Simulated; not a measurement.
# A series of single points on Cu

System: Cu (1 atom in the cell).
Method: DFT, BLYP, plane waves (420 eV) with PAW, scalar-relativistic, no spin polarisation.

The 5 runs differ only in the geometry, by an even scaling of the cell at fixed fractional positions.

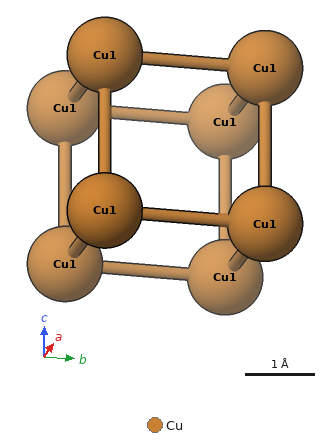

Figure 1. The structure of run 3 (ball-and-stick view of the cell of the calculation, seen at an oblique angle; atoms are numbered from 1 in the order of the input).

## Input of run 3
```yaml
crystal:
  lattice:
    - [2.4225525138, 0.0, 0.0]
    - [0.0, 2.4225525138, 0.0]
    - [0.0, 0.0, 2.4225525138]
  atoms:
    - { symbol: Cu, position: [0.0, 0.0, 0.0] }
hamiltonian:
  xc: blyp
  pseudopotentials:
    kind: paw
    paw:
      Cu: "pseudopotentials/Cu.paw"
basis:
  ecutwfc: 420
  fft_grid_basis: typed
kpoints:
  mp_grid: { grid: [14, 14, 14], shift: [0, 0, 0] }
magnetization:
  spin_polarized: false
scf:
  occupations: { method: fermi_dirac, width: 0.1 }
  lower_state_search: "off"
output:
  stress: true
```

Lattice vectors (Å) and fractional positions of run 3:
```
   2.422553    0.000000    0.000000
   0.000000    2.422553    0.000000
   0.000000    0.000000    2.422553
Cu  0.000000  0.000000  0.000000
```

Run 4 differs from it as follows:
```diff
-    - [2.4225525138, 0.0, 0.0]
-    - [0.0, 2.4225525138, 0.0]
-    - [0.0, 0.0, 2.4225525138]
+    - [2.5195561472, 0.0, 0.0]
+    - [0.0, 2.5195561472, 0.0]
+    - [0.0, 0.0, 2.5195561472]
```

## Results, with one run withheld

```csv
run,volume per atom (Å³),"free energy per atom, from the lowest run given (meV)",pressure (GPa)
1,13.033,65.30,14.78
2,13.625,22.53,8.61
3,14.217,0.00,3.78
4,15.995,?,?
5,16.587,37.77,−7.11
```

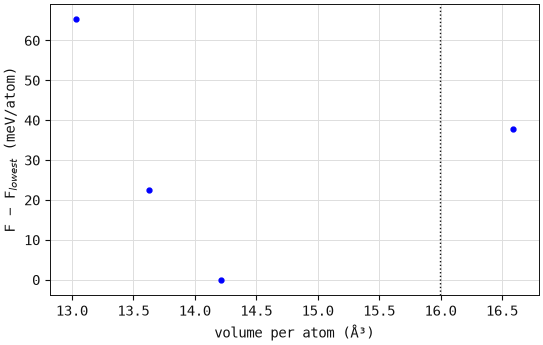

Figure 2. Free energy per atom of the runs given; the dotted line marks run 4.

What should run 4 give?

A quadratic polynomial in V^(−2/3) (the Birch–Murnaghan form), fitted to the 4 runs given, misses them by at most 0.36 meV per atom. With x = V^(−2/3) − 0.17000 Å⁻², it reads F = −1.427 + 2867.5 x + 3.2504e+05 x² (meV per atom). At run 4 it gives 13.40 meV per atom, and the run itself gives 14.66. The slope of the fit gives a pressure −dF/dV of −5.52 GPa there, and the run prints −5.31 GPa. The two needn't agree exactly: the fit is approximate, and the printed stress carries an error of its own. The fit has its minimum at 14.841 Å³ per atom, where V d²F/dV² gives 85.5 GPa: the bulk modulus at this level, since symmetry fixes the shape and the positions.

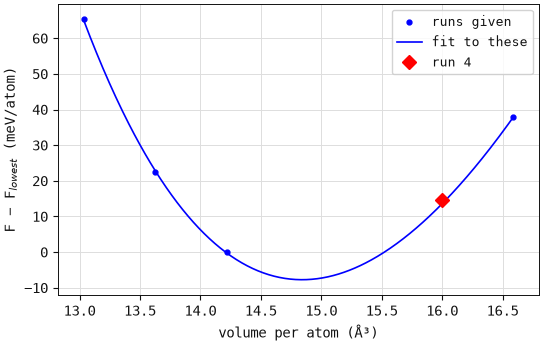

Figure 3. The fit and the withheld run.

## Output, shortened to warnings, some set-up lines, iterations and results (run 4)
```
Basis set: ecut = 420 eV, 305 PW (Γ), exchange–correlation on 36×36×36 points (8 copies of the dense FFT grid, shifted against one another)
Symmetry: 48 space group operations
k-points: 120 of 2744
Initial density: superposition of atomic densities (neutral atoms: chi_scale 0, normalization atom), corrected by the library's trained network
[...]
SCF iter   1: F=—  HF=-6633.852473 eV  |F-HF|=—  |Δ(HF+E_count)|=         —  Δρ=1.13e-2  dr2=1.91e-2  ethr=1.77e-3  ⟨swp⟩=5.6  Hψ=8411  notcnv=0
SCF iter   2: F=—  HF=-6633.850745 eV  |F-HF|=—  |Δ(HF+E_count)|=   1.73e-3  Δρ=7.11e-3  dr2=8.69e-3  ethr=1.01e-4  ⟨swp⟩=1.0  Hψ=2642  notcnv=0
SCF iter   3: F=—  HF=-6633.849591 eV  |F-HF|=—  |Δ(HF+E_count)|=   1.15e-3  Δρ=3.69e-3  dr2=2.00e-3  ethr=4.57e-5  ⟨swp⟩=1.0  Hψ=1651  notcnv=0
SCF iter   4: F=—  HF=-6633.849261 eV  |F-HF|=—  |Δ(HF+E_count)|=   3.30e-4  Δρ=4.17e-4  dr2=1.18e-5  ethr=1.06e-5  ⟨swp⟩=2.0  Hψ=2114  notcnv=0
SCF iter   5: F=—  HF=-6633.849307 eV  |F-HF|=—  |Δ(HF+E_count)|=   4.56e-5  Δρ=1.16e-4  dr2=1.36e-6  ethr=6.19e-8  ⟨swp⟩=2.0  Hψ=2320  notcnv=0
SCF iter   6: F=-6633.849307 eV  HF=-6633.849307 eV  |F-HF|=2.19e-9  |Δ(HF+E_count)|=   1.06e-7  Δρ=1.22e-5  dr2=1.44e-8  ethr=5.26e-10  ⟨swp⟩=3.0  Hψ=6131  notcnv=0
SCF 1 converged in 6 iterations: F = -6633.849307 eV  dr2 = 1.44e-8
SCF converged after 6 iterations
Free energy (F): -6633.849307 eV
Harris-Foulkes:  -6633.849307 eV  (|F-HF|=2.19e-9)
Internal energy: -6633.839316 eV  (E = F + TS)
E sigma→0 (E₀):  -6633.844311 eV
Entropy (-TS):   -0.009991 eV (-9.991 meV/atom)
Fermi energy:    11.454286 eV
--- Per-component energies (eV) ---
  E_band       = -447.476491
  E_kinetic    = 299.607204
  E_local      = -4693.815789  (includes V_loc(G=0)·N_el)
  E_nonlocal   = 388.079254
  E_hartree    = 2063.939018
  E_xc         = -86.891703
  E_vxc        = -111.604705  (∫ρ·V_xc dr)
  E_paw        = -1677.844828  (= ΣΔE_a)
  E_vpaw       = -457.609809  (= ΣTr[D̂ρ^β])
  E_aug_tail   = 0.000219  (compensation charges beyond the density's cutoff)
  E_ewald      = -2926.913161
  E_core_change = 0.000469  (= ΣΔE_core)
  E_smearing   = -0.009991  (= −TS)
  E_closure    = 0.000000  (closes the sum)
  Σ components = -6633.849307   (vs F -6633.849307, Δ=0.00e0)
--- Stress (GPa, compression-positive) ---
       -5.311199      -0.000000      -0.000000
       -0.000000      -5.311199       0.000000
        0.000000       0.000000      -5.311199
  P = ⅓ Tr σ = -5.3112 GPa (-53.112 kbar)
```

Run times: 5 timed runs behind this (BLYP equation of state) took 1.2 to 1.5 s of wall time each (median 1.4 s), on 2 threads of Arm Neoverse N1. The hosts were shared with other jobs. The program was a development build.
